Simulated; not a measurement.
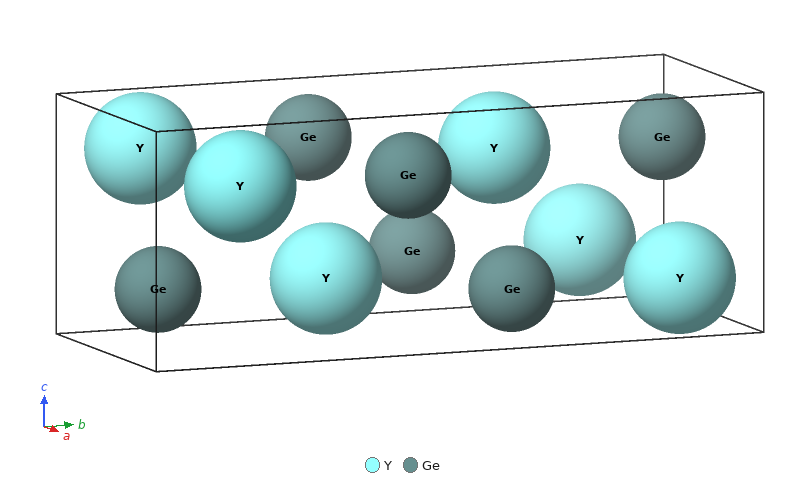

Spheres-only drawing of the structure, looking slightly off an axis. The parallelepiped is the conventional unit cell.

YGe, space group Cmcm (No. 63), a = 4.282 Å, b = 10.762 Å, c = 3.978 Å, α = 90.00°, β = 90.00°, γ = 90.00°. The model was built from a structure type filled with these elements by a generator (whether the compound takes this form wasn't checked). Earlier steps of the study, as a rule a relaxation of our own, may have changed the cell and positions, so they can lie some per cent off the listed ones. A calculation with the program used it as input.

This one geometry was computed with an electronic-structure code (DFT, plane waves, PAW) at five levels of theory: PBE with spin-orbit coupling, PBE, r2SCAN, LDA and PBEsol.

Q: Which level gives the highest pressure at this volume, and what does that say about its equilibrium volume?

A: Highest: PBE with spin-orbit coupling (0.0 GPa) and PBE (0.0 GPa), which points to the largest equilibrium volume. Lowest, with the smallest volume: LDA (-5.4 GPa). Levels within 0.5 GPa of each other can't be told apart.

Q: How does the band gap change with the level of theory?

A: All levels give a metal.

Q: Collect the results in a table.

A:
| level | cutoff (eV) | k-mesh of the run's cell | gap (eV) | pressure (GPa) |
| --- | --- | --- | --- | --- |
| PBE with spin-orbit coupling | 420 | 10×10×8 | metal | 0.0 |
| PBE | 420 | 10×10×8 | metal | 0.0 |
| r2SCAN | 500 | 10×10×8 | metal | -0.6 |
| LDA | 420 | 10×10×8 | metal | -5.4 |
| PBEsol | 420 | 10×10×8 | metal | -3.2 |

Gaps are taken on the k-mesh, the band path or extra points of each run.

Wall time of the runs with 4 atoms in the input: PBEsol single point, 12 s; LDA single point, 12 s; r2SCAN single point, 32 s; PBE single point, 62 s; PBE single point with spin-orbit coupling, 1.8 min. They ran on 2 threads of Arm Neoverse V2. Launch command: `dft run input.yaml --threads 2 --pin off --max-ram 2662MiB --backend cpu --events-out ev --progress --plain --runs-dir out`. The times give a sense of scale, and aren't a controlled comparison. The hosts were shared, and the program was a development build.
